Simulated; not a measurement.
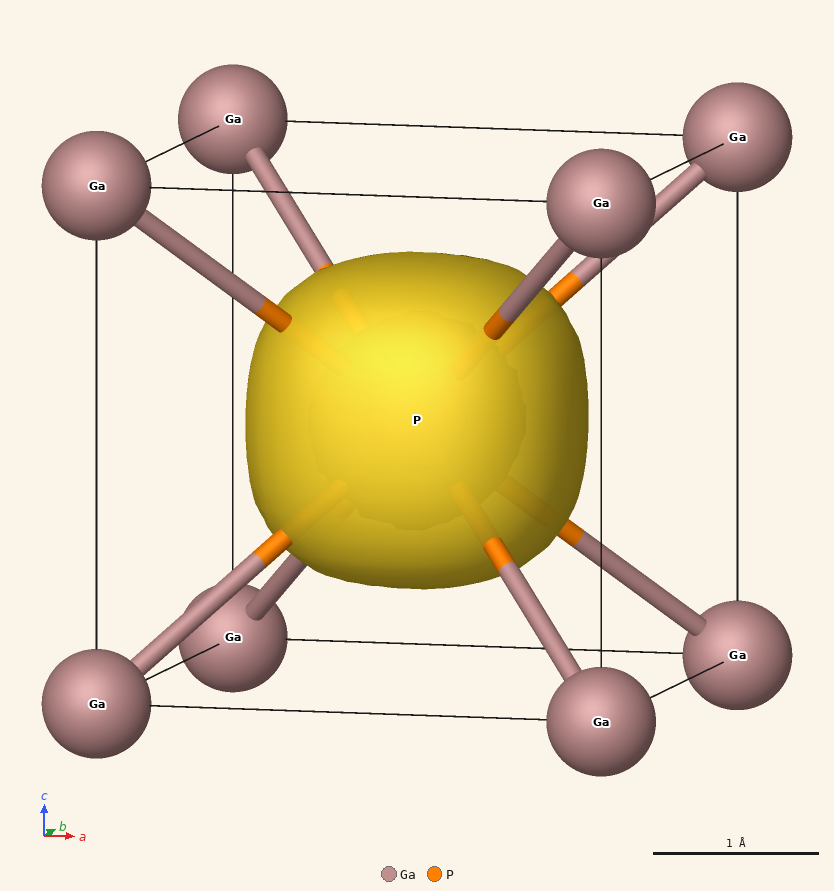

GaP. Isosurface of the ELF at 0.7 (yellow), seen slightly off an axis. Only the valence region is drawn (cores and ρ < 0.01 e/Å³ removed). Sticks mark near contacts.

Space group Pm-3m; a cell that goes back to a database of computed crystals (as listed there, or changed since), not necessarily the ambient phase; started from the CsCl-221 prototype, which need not be the ambient phase; the SCF solution may not be the lowest one.

All numbers below come from DFT, r2SCAN+rVV10, plane waves, PAW.

Core electrons are frozen (PAW), and the valence fields are smoothed inside the atomic spheres.

```xyz
2
Lattice="3.1754 0.0000 0.0000 0.0000 3.1754 0.0000 0.0000 0.0000 3.1754" Properties=species:S:1:pos:R:3 pbc="T T T"
Ga    0.0000    0.0000    0.0000
P     1.5877    1.5877    1.5877
```

Q: Identify the bonds, lone pairs and shells in this picture.

A: The surface consists of one region wrapped around P (its valence shell), counted in one cell of 2 atoms. Regions shared between cells count once. Profiles from the grid: Ga–P (2.75 Å): the ELF peaks at about 0.85 in the valence shell of P, 0.8 Å from its nucleus, and is about 0.50 at the midpoint.

Timing: the r2SCAN+rVV10 relaxation behind this (2 atoms in its input) needed 7.8 s on 2 threads of AMD EPYC 7R13 (Zen 3), with a peak memory of 0.56 GiB. Launch command: `dft run input.yaml --threads 2 --pin off --max-ram 29491MiB --backend cpu --events-out ev --progress --plain --runs-dir out`. The host was shared with other jobs. The program was a development build.
